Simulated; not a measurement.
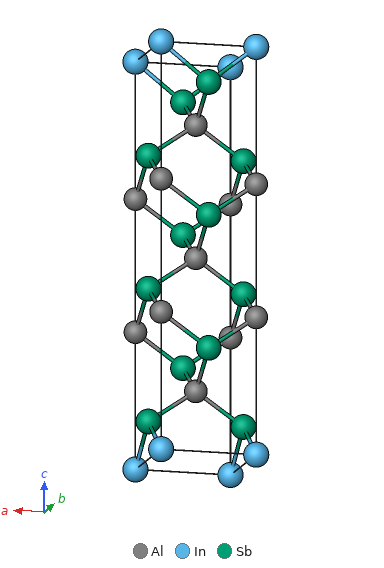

The crystal in a ball-and-stick representation, seen from a general direction. The edges of the conventional unit cell are marked.

Al5InSb6, space group P-4m2 (No. 115), a = 4.45 Å, b = 4.45 Å, c = 18.86 Å, α = 90.00°, β = 90.00°, γ = 90.00°.

Electronic-structure method: DFT PBE, scalar-relativistic, plane waves, PAW. Parameters: E_cut = 420 eV, a 6×6×2 sampling of the Brillouin zone, Gaussian smearing of 0.02 eV, no spin polarisation.

What is the band gap, if any?

A semiconductor at this level, with a gap of 0.88 eV, direct.

How far is the cell from zero pressure?

The computed pressure is 0.0 GPa, close to zero.

Its origin is a structure type filled with these elements by a generator (whether the compound takes this form wasn't checked). Earlier steps of the study, as a rule a relaxation of our own, may have changed the cell and positions, so they can lie some per cent off the listed ones. It went into a calculation with the program.

Timing: the PBE single point behind this (12 atoms in its input) took 2 min of wall time on 4 threads of AMD EPYC 7R43 (Zen 3), with a peak memory of 2.2 GiB. The host was shared, so the time is rough. The program was a development build.
